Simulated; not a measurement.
```cif
data_structure
_symmetry_space_group_name_H-M 'P 1'
_symmetry_Int_Tables_number 1
_cell_length_a 3.4449
_cell_length_b 3.4449
_cell_length_c 32.0000
_cell_angle_alpha 90.000
_cell_angle_beta 90.000
_cell_angle_gamma 120.000
_cell_volume 328.87
loop_
_atom_site_label
_atom_site_type_symbol
_atom_site_fract_x
_atom_site_fract_y
_atom_site_fract_z
_atom_site_occupancy
Mo1 Mo 0.00000 0.00000 0.50000 1
Te1 Te 0.33333 0.66667 0.55867 1
Te2 Te 0.66667 0.33333 0.44133 1
```

Computed without spin polarisation.

Method: DFT r2SCAN, scalar-relativistic, plane waves, PAW.

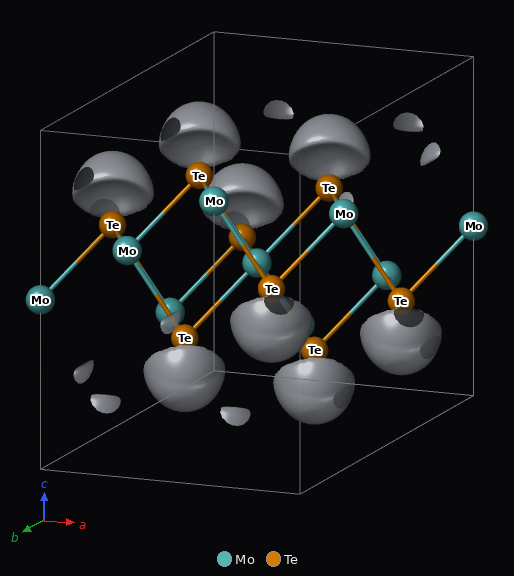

Te₂Mo (slab). Isosurface of the ELF at 0.7 (grey), seen at an oblique angle. Only the valence region is drawn (cores and ρ < 0.01 e/Å³ removed). Sticks mark near contacts.

Core electrons are frozen (PAW), and the valence fields are smoothed inside the atomic spheres.

Question: Identify the bonds, lone pairs and shells in this picture.

Answer: The surface consists of two lobes on Te, pointing away from the bonds (lone pairs), counted in one cell of 3 atoms. Counts are for one cell; the picture repeats the cell along the surface. Profiles from the grid: Te–Mo (2.74 Å): the ELF is about 0.50 at the midpoint.

Question: Does the calculation make it a metal, or give it a gap?

Answer: It has no gap at the Fermi level at this level of theory.

The r2SCAN single point behind this (3 atoms in its input) took 1.7 min on one thread of Intel Xeon at 2.5 GHz (Skylake/Cascade Lake), with a peak memory of 1.3 GiB. The command was `dft run input.yaml --threads 1 --pin off --max-ram 2560MiB --backend cpu --events-out ev --progress --plain --runs-dir out`. The host was shared, so the time is rough. The program was a development build.
